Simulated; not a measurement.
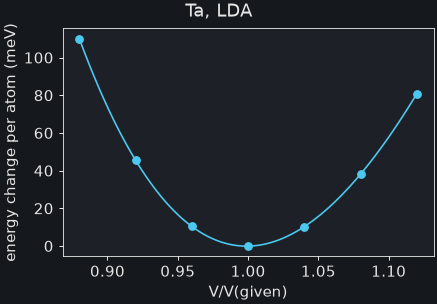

The figure shows the energy change per atom against V/V(given) for Ta, space group Fd-3m (No. 227).

The given structure:
```cif
data_structure
_symmetry_space_group_name_H-M 'P 1'
_symmetry_Int_Tables_number 1
_cell_length_a 4.1959
_cell_length_b 4.1959
_cell_length_c 4.1959
_cell_angle_alpha 60.000
_cell_angle_beta 60.000
_cell_angle_gamma 60.000
_cell_volume 52.24
loop_
_atom_site_label
_atom_site_type_symbol
_atom_site_fract_x
_atom_site_fract_y
_atom_site_fract_z
_atom_site_occupancy
Ta1 Ta 0.12500 0.12500 0.12500 1
Ta2 Ta 0.87500 0.87500 0.87500 1
```

Method: plane-wave DFT, scalar-relativistic PAW made under PBE with cores redone for the functional, no dispersion; the given relaxed cell is scaled uniformly, energy at zero smearing counts from the unscaled cell, pressure at the given Fermi-Dirac smearing is positive in compression. Level: LDA, no spin polarisation.

wave cutoff 420 eV; smearing width 0.1 eV; k mesh 10×10×10.

V(given) is 26.12 Å³/atom.

From this curve and the settings, what does the calculation give for the pressure at the same points?

The pressure falls from 12.67 GPa at V/V(given) 0.88 to −7.42 GPa at 1.12, and changes sign near 1.00.

```
V/V(given)  pressure (GPa)
      0.88           12.67
      0.92            7.64
      0.96            3.49
      1.00            0.02
      1.04           -2.90
      1.08           -5.36
      1.12           -7.42
```

Run times: 7 timed runs behind this (inputs of 2 atoms) took 0.85 to 1.2 s of wall time each (median 0.92 s), on 2 threads of Arm Neoverse V2. Launch command: `dft run input.yaml --threads 2 --pin off --max-ram 5120MiB --backend cpu --events-out ev --progress --plain --runs-dir out`. The hosts were shared, so the times are rough. The program was a development build.
